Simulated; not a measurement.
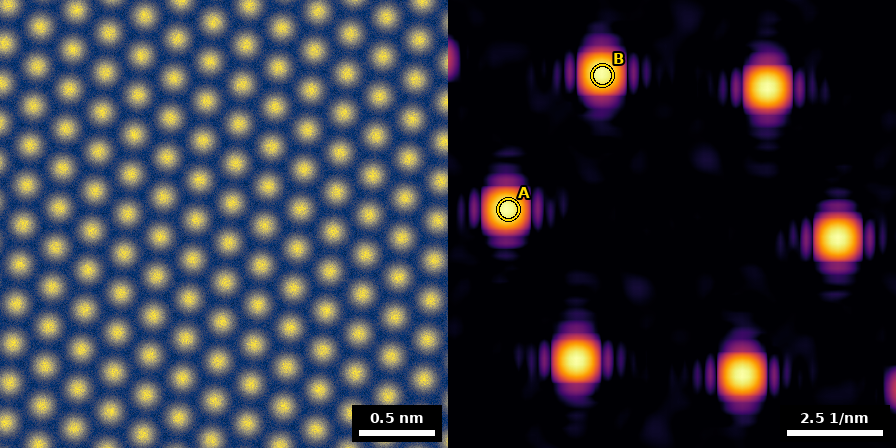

Z-contrast image of Al (Im-3m, No. 229) along [111]. Simulation: incoherent imaging, intensity Z^1.8 per atom, probe width 1.26 Å, thin sample. The probe carries 25 % of its weight in a tail 2.5 times as wide. The display is stretched by a gamma of 0.8; percentages refer to the linear signal. Shot noise was added. Structure: the geometry relaxed with DFT, RPBE, plane waves (420 eV) with PAW, scalar-relativistic; the starting structure was generated, so it need not be a known form of this composition.

The right panel is the modulus of the image's Fourier transform on a logarithmic scale.

a = 3.257 Å, b = 3.257 Å, c = 3.257 Å, α = 90.00°, β = 90.00°, γ = 90.00°

**Index the marked spots and give their plane spacings (the zone axis points at the viewer; indices equivalent by symmetry, or all signs reversed, are as good).**

A: (0 1 -1), d = 2.30 Å; B: (1 0 -1), d = 2.30 Å. A and B enclose 60°, and every spot obeys the zone law hu + kv + lw = 0 for [111].

Timing: the RPBE relaxation behind this took 1.7 s of wall time on 2 threads (processor not recorded). The program was a development build.
